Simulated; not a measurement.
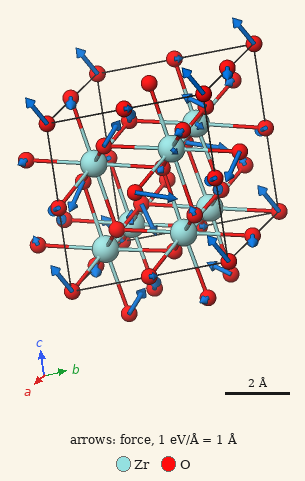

Starting geometry of solid Zr7O16 (a generated structure, set up in P1) (coarse preliminary run) with the computed forces as blue arrows. The picture is a ball-and-stick view of the cell of the calculation, reduced to other axes (origin shifted), seen slightly off an axis. Lengths and directions refer to the drawn axes.

Case: 1 of 8 Zr atoms taken out at random.

Level of theory: DFT PBE, scalar-relativistic, plane waves, PAW. Set-up: plane-wave cutoff 420 eV; k-point mesh 2 × 2 × 2; occupations gaussian; smearing width 0.1 eV; mesh shifted by (0.5, 0.5, 0.5); no spin polarisation; cell and atoms relaxed; force threshold 0.04 eV/Å; at most 50 steps.

**What follows when this structure is relaxed?**

It isn't relaxed: the largest force vector, on an O atom, is 1.40 eV/Å. The final displacements follow the starting forces only in part (cosine between the two patterns 0.36). An O atom moves most relative to the cell: 1.40 Å roughly along [−2 3 −2]. By element the largest moves are O 1.40 Å, Zr 0.52 Å. Cell: a 7.235 → 7.722 Å (+6.7 %), b 7.235 → 7.370 Å (+1.9 %), c 7.235 → 6.990 Å (−3.4 %), α 60.0° → 63.9°, β 60.0° → 61.8°, γ 60.0° → 63.5°. Volume +12.1 %. Some distances before and after: O–Zr 2.144 → 4.036 Å, O–Zr 2.228 → 3.907 Å, O–Zr 2.256 → 3.799 Å, O–Zr 2.201 → 3.645 Å. Near contacts open: O–Zr (2.13 → 3.24 Å), O–Zr (2.14 → 4.04 Å), O–Zr (2.16 → 3.60 Å), O–Zr (2.20 → 3.65 Å). Bond angles that change, for instance: O–Zr–O 177.1° → 124.5°, Zr–O–Zr 110.2° → 158.9°, Zr–O–Zr 108.9° → 156.7°. The space group stays P1 (No. 1). Over 37 accepted moves (47 points after the start) the energy falls by 125 meV per atom. Largest force component: 1 eV/Å at the start, 0.02 eV/Å at the end. The pressure goes from −1.86 to −0.01 GPa. The line search rejected the trial steps at points 9, 11, 22, 28, 38, 40, 45 of the run, counted from 0. The SCF was repeated 3 times at an unchanged geometry on a basis and grid sized afresh for the cell, which shifted the energy by 9.7 meV per atom at most.

Time and hardware: the PBE cell relaxation behind this (23 atoms in its input) took 6.3 min (wall time) on 4 threads of Intel Xeon Platinum 8259CL (Skylake/Cascade Lake), with a peak memory of 1.1 GiB. The command was `dft run input.yaml --threads 4 --pin off --max-ram 9216MiB --backend cpu --events-out ev --progress --plain --runs-dir out`. The host was shared, and the program was a development build.
